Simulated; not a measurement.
## A series of single points on Pd

System: Pd (P6₃/mmc, 2 atoms in the cell).
Method: DFT, LDA (PW92), plane waves (420 eV) with PAW, scalar-relativistic, spin-polarised.

The 5 runs differ only in the geometry, by an even scaling of the cell at fixed fractional positions.

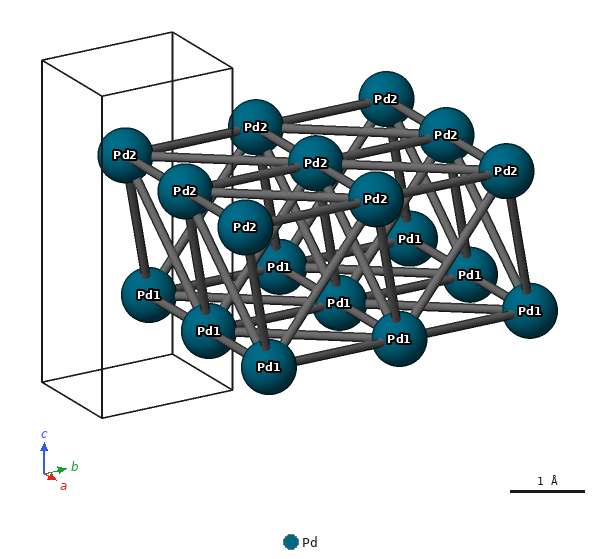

Figure 1. The structure of run 3 (ball-and-stick view of the cell of the calculation, repeated 3 × 3 × 1, seen slightly off an axis; atoms are numbered from 1 in the order of the input).

**Input of run 3**
```yaml
crystal:
  lattice:
    - [2.6539128046, 0.0, 0.0]
    - [-1.3269564023, 2.2983559082, 0.0]
    - [0.0, 0.0, 4.4730499137]
  atoms:
    - { symbol: Pd, position: [0.3333333333, 0.6666666667, 0.25], spin: 0.5 }
    - { symbol: Pd, position: [0.6666666667, 0.3333333333, 0.75], spin: -0.5 }
hamiltonian:
  xc: lda
  pseudopotentials:
    kind: paw
    paw:
      Pd: "pseudopotentials/Pd.paw"
basis:
  ecutwfc: 420
  fft_grid_basis: typed
kpoints:
  mp_grid: { grid: [15, 15, 8], shift: [0, 0, 0] }
magnetization:
  spin_polarized: true
scf:
  occupations: { method: fermi_dirac, width: 0.05 }
  lower_state_search: "off"
output:
  stress: true
```

Run 4 differs from it as follows:
```diff
-    - [2.6539128046, 0.0, 0.0]
-    - [-1.3269564023, 2.2983559082, 0.0]
-    - [0.0, 0.0, 4.4730499137]
+    - [2.6902722927, 0.0, 0.0]
+    - [-1.3451361463, 2.3298441485, 0.0]
+    - [0.0, 0.0, 4.5343321852]
```

**Results, with one run withheld**

```csv
run,volume per atom (Å³),"free energy per atom, from the lowest run given (meV)",pressure (GPa)
1,12.505,171.14,40.45
2,13.074,58.98,23.49
3,13.642,0.00,10.31
4,14.210,?,?
5,15.916,94.07,−18.64
```

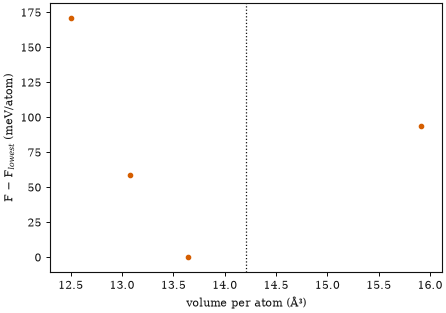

Figure 2. Free energy per atom of the runs given; the dotted line marks run 4.

What should run 4 give?

A quadratic polynomial in V^(−2/3) (the Birch–Murnaghan form), fitted to the 4 runs given, misses them by at most 1.09 meV per atom. With x = V^(−2/3) − 0.17475 Å⁻², it reads F = −3.8446 + 7425.3 x + 7.9552e+05 x² (meV per atom). At run 4 it gives −21.06 meV per atom, and the run itself gives −17.66. The slope of the fit gives a pressure −dF/dV of 0.75 GPa there, and the run prints 0.08 GPa. The two needn't agree exactly: the fit is approximate, and the printed stress carries an error of its own. The fit has its minimum at 14.256 Å³ per atom, where V d²F/dV² gives 230 GPa. Cell shape and fractional positions are held, so this is the stiffness under even scaling; the relaxed bulk modulus wasn't computed.

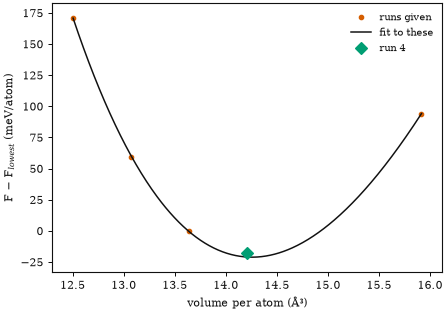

Figure 3. The fit and the withheld run.

**Output, shortened to warnings, some set-up lines, iterations and results (run 4)**
```
Warning: [file] the record states the generating functional pbe (its physics header spells it `PBE`), which answers neither for hamiltonian.xc's functional nor for the lda family's — results may be inconsistent (PPs are generated against a specific XC)
WARN: the starting moments were not kept: the SCF closed with an absolute magnetisation of 6.0e-6 μB, where they sum to 1 μB in size (2 sites). That is at most 0.1 of that sum. Measured as dr2_m measures the in/out step, that magnetisation stands 1.6e-11 eV from none, at or under the dr2_threshold of 1.0e-7 eV: it is no larger than a step whose dr2_m would equal this threshold. The system may …
Basis set: ecut = 420 eV, 549 PW (Γ)
Symmetry: 12 space group operations
k-points: 135 of 1800 (time reversal used)
Initial density: superposition of atomic densities (chi_scale 0.1, normalization cell)
[...]
SCF iter   1: F=—  HF=-13691.473038 eV  |F-HF|=—  |Δ(HF+E_count)|=         —  Δρ=9.04e-2 (↑9.04e-2 ↓9.04e-2)  dr2=8.31e0  dr2_m=1.67e-1  M=-0.000 μB ∫|m|=0.320 μB  β_m=0.30  …
SCF iter   2: F=—  HF=-13689.908390 eV  |F-HF|=—  |Δ(HF+E_count)|=    1.56e0  Δρ=5.42e-2 (↑5.42e-2 ↓5.42e-2)  dr2=2.81e0  dr2_m=9.75e-2  M=-0.000 μB ∫|m|=0.273 μB  β_m=0.30  …
SCF iter   3: F=—  HF=-13689.110418 eV  |F-HF|=—  |Δ(HF+E_count)|=   7.98e-1  Δρ=2.17e-2 (↑2.17e-2 ↓2.17e-2)  dr2=1.07e-1  dr2_m=5.79e-2  M=0.000 μB ∫|m|=0.232 μB  β_m=0.30  …
SCF iter   4: F=—  HF=-13689.100059 eV  |F-HF|=—  |Δ(HF+E_count)|=   1.04e-2  Δρ=1.23e-2 (↑1.23e-2 ↓1.23e-2)  dr2=5.35e-3  dr2_m=3.78e-2  M=-0.000 μB ∫|m|=0.189 μB  β_m=0.30  …
SCF iter   5: F=—  HF=-13689.104241 eV  |F-HF|=—  |Δ(HF+E_count)|=   4.18e-3  Δρ=9.84e-3 (↑9.84e-3 ↓9.83e-3)  dr2=1.07e-3  dr2_m=2.45e-2  M=0.000 μB ∫|m|=0.156 μB  β_m=0.30  …
[... 5 lines ...]
SCF iter  11: F=—  HF=-13689.112406 eV  |F-HF|=—  |Δ(HF+E_count)|=   1.66e-4  Δρ=5.18e-4 (↑5.18e-4 ↓3.57e-4)  dr2=3.17e-4  dr2_m=7.51e-6  M=0.000 μB ∫|m|=0.002 μB  β_m=0.65  …
SCF iter  12: F=—  HF=-13689.112388 eV  |F-HF|=—  |Δ(HF+E_count)|=   1.81e-5  Δρ=1.33e-4 (↑1.01e-4 ↓1.33e-4)  dr2=3.90e-6  dr2_m=3.07e-6  M=0.000 μB ∫|m|=0.001 μB  β_m=0.82  …
SCF iter  13: F=-13689.112389 eV  HF=-13689.112389 eV  |F-HF|=8.01e-9  |Δ(HF+E_count)|=   9.21e-7  Δρ=9.85e-6 (↑7.29e-6 ↓9.85e-6)  dr2=1.39e-8  dr2_m=1.76e-8  M=0.000 μB …
SCF iter  14: F=-13689.112389 eV  HF=-13689.112389 eV  |F-HF|=2.69e-10  |Δ(HF+E_count)|=   5.81e-9  Δρ=5.80e-7 (↑5.16e-7 ↓5.80e-7)  dr2=3.03e-10  dr2_m=2.61e-11  M=0.000 μB …
SCF 1 converged in 14 iterations: F = -13689.112389 eV  dr2 = 3.03e-10
SCF converged after 14 iterations
Magnetization: 0.0000 μB (18.0000 up, 18.0000 down)
Absolute magnetization: 0.0000 μB (∫|ρ↑−ρ↓|, with the PAW one-centre terms)
Spin contamination: 0.0000 ħ² per cell (⟨S²⟩ above its minimum at these occupations)
Per-site moments (μB) at R_I (Å): [(3.7400683025459864e-6, 1.109737320720744), (2.1437507050242725e-6, 1.109737320720744)]
Free energy (F): -13689.112389 eV
Harris-Foulkes:  -13689.112389 eV  (|F-HF|=2.69e-10)
Internal energy: -13689.073120 eV  (E = F + TS)
E sigma→0 (E₀):  -13689.092754 eV
Entropy (-TS):   -0.039269 eV (-19.635 meV/atom)
Fermi energy:    20.486292 eV
--- Per-component energies (eV) ---
  E_band       = -252.392364
  E_kinetic    = 1028.721657
  E_local      = -3402.088206  (includes V_loc(G=0)·N_el)
  E_nonlocal   = 445.709299
  E_hartree    = 1381.375457
  E_xc         = -336.273024
  E_vxc        = -423.858415  (∫ρ·V_xc dr)
  E_paw        = -7245.507428  (= ΣΔE_a)
  E_vpaw       = -663.628815  (= ΣTr[D̂ρ^β])
  E_aug_tail   = 0.000419  (compensation charges beyond the density's cutoff)
  E_ewald      = -5562.372761
  E_core_change = 1.361468  (= ΣΔE_core)
  E_smearing   = -0.039269  (= −TS)
  E_closure    = 0.000000  (closes the sum)
  Σ components = -13689.112389   (vs F -13689.112389, Δ=0.00e0)
--- Stress (GPa, compression-positive) ---
        0.328936       0.000000      -0.000000
        0.000000       0.328936      -0.000000
       -0.000000      -0.000000      -0.415101
  P = ⅓ Tr σ = 0.0809 GPa (0.809 kbar)
```

Warnings of the run: the PAW datasets were made with another functional; starting moments were lost or changed.

Time and hardware: 5 timed runs behind this (inputs of 2 atoms) needed 9.7 to 14 s of wall time each (median 11 s), on 2 threads (processor not recorded). The program was a development build.
